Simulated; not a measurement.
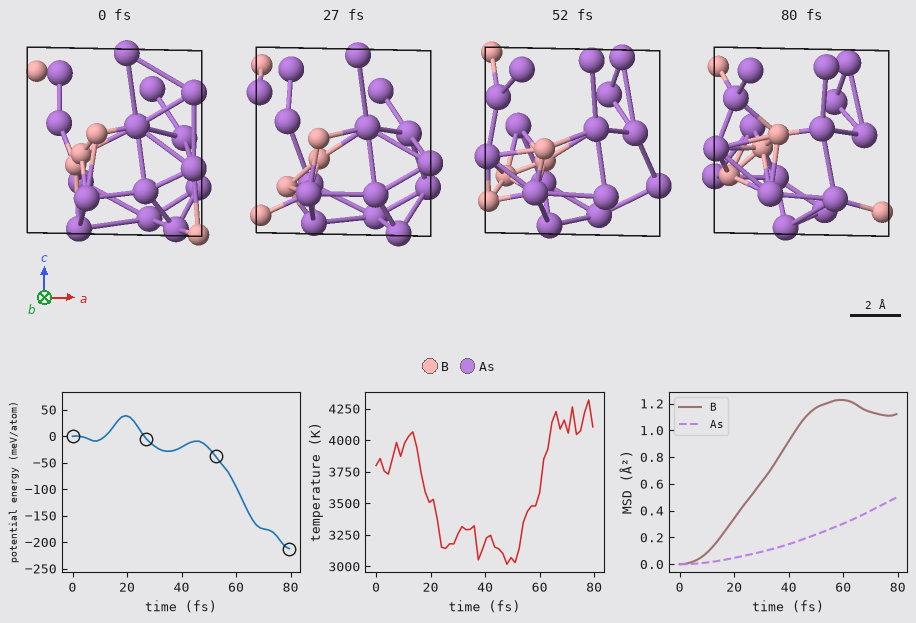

A Born-Oppenheimer molecular dynamics run of an amorphous cell of composition BAs3 (20 atoms in the cell), 80 fs long. Frames and the history of the run. The picture is a ball-and-stick view of the simulation cell, seen along the b axis. Atoms that leave the cell re-enter on the other side. Bonds to atoms that aren't drawn are left out.

The calculation used DFT PBE, scalar-relativistic, plane waves, PAW. Set-up: plane-wave cutoff 420 eV; k-point mesh 1 × 1 × 1; Fermi-Dirac smearing 0.345 eV; set temperature 4000 K; time step 1.5 fs.

Input file:
```yaml
crystal:
  lattice:
    - [7.115002, 0.121684, -0.076226]
    - [0.121684, 7.457979, 0.065573]
    - [-0.076226, 0.065573, 7.560504]
  atoms:
    - { symbol: B, position: [0.0497891401, 0.5030330182, 0.8674880822] }
    - { symbol: B, position: [0.3048120941, 0.495074859, 0.4272211246] }
    - { symbol: B, position: [0.9764424535, 0.3323240671, 0.0038389554] }
    - { symbol: B, position: [0.3933212824, 0.3411829044, 0.5367580453] }
    - { symbol: B, position: [0.2726238101, 0.6874441682, 0.3672792272] }
    - { symbol: As, position: [0.6729108162, 0.4183090982, 0.2320541464] }
    - { symbol: As, position: [0.9488668749, 0.322039578, 0.3604248154] }
    - { symbol: As, position: [0.694466125, 0.9183432984, 0.0844761618] }
    - { symbol: As, position: [0.8471818628, 0.6179575847, 0.0309336093] }
    - { symbol: As, position: [0.9507385981, 0.2672662205, 0.7698502312] }
    - { symbol: As, position: [0.6234824331, 0.4134093352, 0.5823582427] }
    - { symbol: As, position: [0.1816354343, 0.991794533, 0.8588910345] }
    - { symbol: As, position: [0.2914613367, 0.7258208328, 0.0227295666] }
    - { symbol: As, position: [0.9766909652, 0.92093421, 0.2590823749] }
    - { symbol: As, position: [0.3357017787, 0.3233701576, 0.1875159142] }
    - { symbol: As, position: [0.1779081782, 0.8821486426, 0.5899796128] }
    - { symbol: As, position: [0.3020288358, 0.9708620217, 0.276958264] }
    - { symbol: As, position: [0.8953576543, 0.6838461626, 0.5236402413] }
    - { symbol: As, position: [0.7117039815, 0.8317121012, 0.784503906] }
    - { symbol: As, position: [0.5654054589, 0.2693005781, 0.9747039432] }
  symmetry: { detect: false }
basis:
  ecutwfc: 420
  xc_grid: 1
kpoints:
  mp_grid: { grid: [1, 1, 1], shift: [0.25, 0.25, 0.25] }
hamiltonian:
  xc: pbe
scf:
  occupations: { method: fermi_dirac, width: 0.3447 }
  lower_state_search: "off"
  convergence: { dr2_threshold: 1.0e-05 }
output:
  forces: true
  stress: true
md:
  timestep: 1.5
  n_steps: 53
  ensemble: nvt_langevin
  friction: 0.005
  temperature: 4000.0
  initial_velocities: maxwell_boltzmann
  seed: 88238
```

Run as
```bash
dft run input.yaml --threads 2 --pin off --max-ram 5120MiB --backend cpu --events-out ev --progress --plain --runs-dir out
```

Question: Describe the run.

Answer: Root-mean-square distances from the starting positions over the second half, with the common drift of all atoms taken out: B 1.07 Å, As 0.56 Å. That is already a fair part of the typical shortest distance between atoms in the first frame, about 2.2 Å and still growing, as in a liquid, though 80 fs is too short to measure diffusion. Bond changes: 3 As–B bonds break between 34 fs and 51 fs; 3 As–B bonds form between 40 fs and 60 fs; one B–B bond forms at about 48 fs; one As–As bond breaks at about 78 fs. Over the second half the temperature averages 3665 K (spread ±460 K). The potential energy still changes at the end, so equilibrium isn't shown. The potential energy in the second half lies on average 101 meV per atom below the first frame. The mean pressure there is 8.7 GPa.

Limits of the set-up: the periodic images lie only 7.1 Å apart, so the values are limited by the cell's size.

Cost: 7.4 min on 2 threads of Intel(R) Xeon(R) Processor @ 2.50GHz (Skylake/Cascade Lake) (shared host), peak memory 0.68 GiB.
